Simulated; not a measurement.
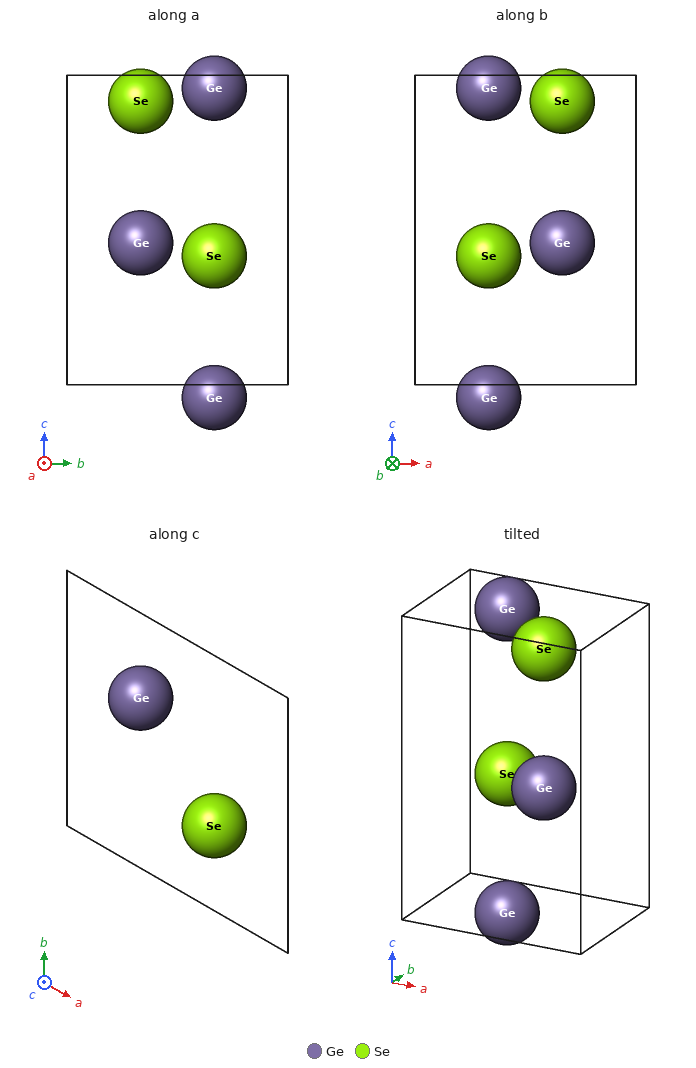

This spheres-only model is shown along the a axis, along the b axis, along the c axis and slightly off an axis. The frame is the conventional unit cell; atoms at its boundary are shown with their periodic copies.

Lattice parameters: a = 4.7021 Å, b = 4.7021 Å, c = 5.7009 Å, α = 90.000°, β = 90.000°, γ = 120.000°.

Question: Reconstruct the structure as a CIF with its space group and independent sites.

Answer:
```cif
data_structure
_symmetry_space_group_name_H-M 'P 63 m c'
_symmetry_Int_Tables_number 186
_cell_length_a 4.7021
_cell_length_b 4.7021
_cell_length_c 5.7009
_cell_angle_alpha 90.000
_cell_angle_beta 90.000
_cell_angle_gamma 120.000
_cell_volume 109.16
loop_
_atom_site_label
_atom_site_type_symbol
_atom_site_symmetry_multiplicity
_atom_site_Wyckoff_symbol
_atom_site_fract_x
_atom_site_fract_y
_atom_site_fract_z
_atom_site_occupancy
Ge1 Ge 2 b 0.3333 0.6667 0.9586 1
Se1 Se 2 b 0.3333 0.6667 0.4164 1
```

It derives from a structure type filled with these elements by a generator (whether the compound takes this form wasn't checked). Earlier steps of the study, as a rule a relaxation of our own, may have changed the cell and positions, so they can lie some per cent off the listed ones. It went into a calculation with the program.

The PBEsol phonon run behind this needed 3.7 min on 2 threads of Arm Neoverse V1, with a peak memory of 1.3 GiB. Launch command: `dft run input.yaml --threads 2 --pin off --max-ram 2211MiB --backend cpu --events-out ev --progress --plain --runs-dir out`. The host was shared with other jobs. The program was a development build.
